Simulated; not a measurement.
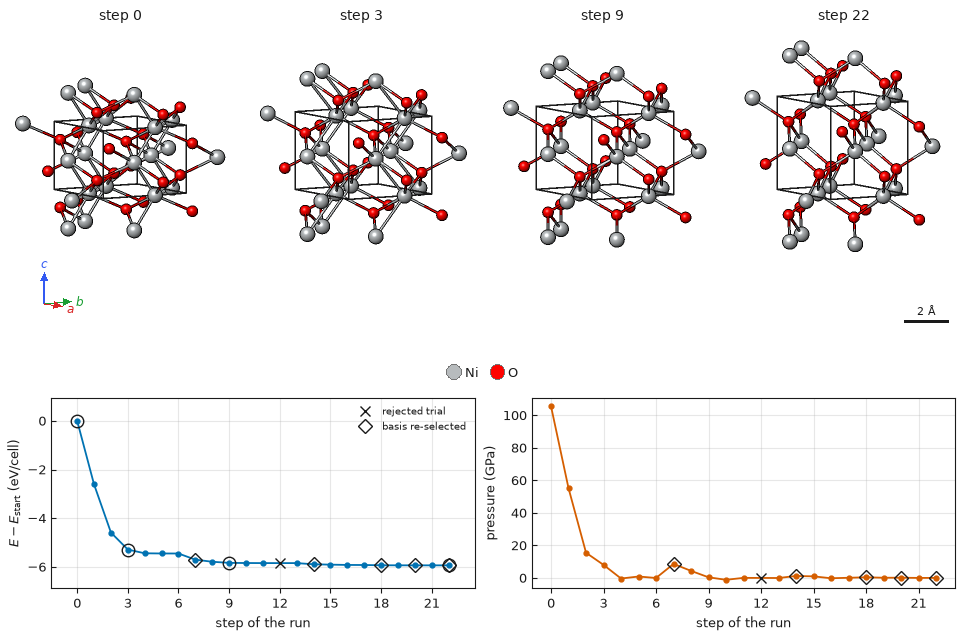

Frames of a relaxation of crystalline NiO (a generated structure, set up in C222_1) (coarse preliminary run), marked on the history of the run. Style: ball-and-stick. Shown: the conventional cell (2 times the calculation's cell), from a free direction. Lengths and directions refer to the drawn axes.

Computed with DFT PBE, scalar-relativistic, plane waves, PAW. Settings: plane-wave cutoff 420 eV; k-point mesh 6 × 6 × 6; occupations gaussian; smearing width 0.1 eV; collinear spin; cell and atoms relaxed; force threshold 0.04 eV/Å; at most 70 steps.

> Describe the path.

Over 16 accepted moves (22 points after the start) the energy falls by 5.937 eV per cell of the calculation. The largest force component goes from 6.9 to 0.0045 eV/Å. Pressure: 105.46 GPa at the start and 0.03 GPa at the end. The line search rejected the trial step at point 12 of the run, counted from 0. At 5 points the geometry stayed and the basis and grid were re-selected for the new cell (energy shift of 0.253 eV per cell of the calculation at most each time). The largest moves relative to the cell, 0.43 Å, are those of O atoms. By element the largest moves are O 0.43 Å, Ni 0.23 Å. Cell: a 4.389 → 4.803 Å (+9.4 %), b 4.389 → 4.072 Å (−7.2 %), c 3.103 → 4.256 Å (+37.1 %). Volume +39.2 %. Some distances before and after: Ni–Ni 1.900 → 2.592 Å, Ni–O 1.900 → 1.966 Å, Ni–O 1.900 → 1.890 Å. Near contacts open: Ni–Ni (1.90 → 2.59 Å). Among the angles between lasting bonds that change: O–Ni–O 60.0° → 97.5°, Ni–O–Ni 146.4° → 117.1°, Ni–O–Ni 60.0° → 86.6°. The space group stays C222_1 (No. 20). The program noted that the starting moments weren't kept. The run may lie on a higher electronic state than the lowest, so the end point isn't shown to be the ground-state structure. Energy changes below include the shifts from bases selected anew. From step 0 to 3: O atoms move most (0.31 Å), volume +25.0 %, energy −5.288 eV per cell of the calculation. From step 3 to 9: O atoms move most (0.12 Å), volume +9.5 %, energy −0.547 eV per cell of the calculation. From step 9 to 22: Ni atoms move most (0.05 Å), volume +1.7 %, energy −0.102 eV per cell of the calculation.

The PBE cell relaxation behind this (4 atoms in its input) took 7.8 min of wall time on one thread of Arm Neoverse V2, with a peak memory of 0.41 GiB. Launch command: `dft run input.yaml --threads 1 --pin off --max-ram 2560MiB --backend cpu --events-out ev --progress --plain --runs-dir out`. The host was shared, so the time is rough. The program was a development build.
